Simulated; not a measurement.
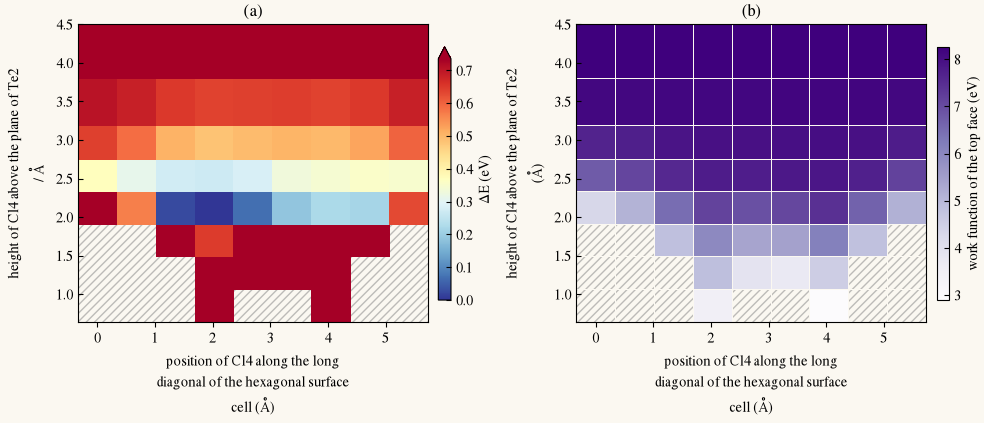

Cl on a two-dimensional sheet of Te₂Mo of the 1H type (3 atoms of substrate and one adsorbate in a 1 × 1 cell). Cl is moved along a line over the surface and along the normal, above a rigid substrate. First axis: position of Cl4 along the long diagonal of the hexagonal surface cell, from above Te2. Second axis: height of Cl4 above the plane of Te2. Grid: 9 × 8 points. At 15 points there is no value (left out of the scan, as a rule where atoms come close). Points are written as (first, second). All energies are given in eV relative to the lowest grid point. Method: DFT PBE+D3(BJ), scalar-relativistic, plane waves, PAW. Settings: cutoff 420 eV, k-mesh 9×9×1, gaussian smearing 0.05 eV, spin-polarised.

Panel (a) is the energy and panel (b) the computed work function of the top face on the same grid.

The picture shows one coloured cell a grid point, one colour for all values above the top of the scale, hatched blanks where no value was computed.

How does the work function of the top face vary over the map, and what is it at the lowest grid point?

Leaving out the highest fifth of the energies, it runs from 5.10 eV at (0.67 Å, 2.13 Å) [nearest 1 Te at 2.23 Å] to 8.27 eV at (0.00 Å, 4.15 Å). At the lowest grid point, (2.02 Å, 2.13 Å) [nearest 3 Te at 2.94 Å], it is 7.14 eV.

PAW datasets: the set soft_1.

The run behind this (4 atoms in its input) needed 26 min (wall time) on 2 threads of Intel Xeon Platinum 8259CL (Skylake/Cascade Lake). Command: `dft run input.yaml --threads 2 --pin off --max-ram 6144MiB --backend cpu --events-out ev --progress --plain --runs-dir out`. The host was shared with other jobs. The program was a development build.
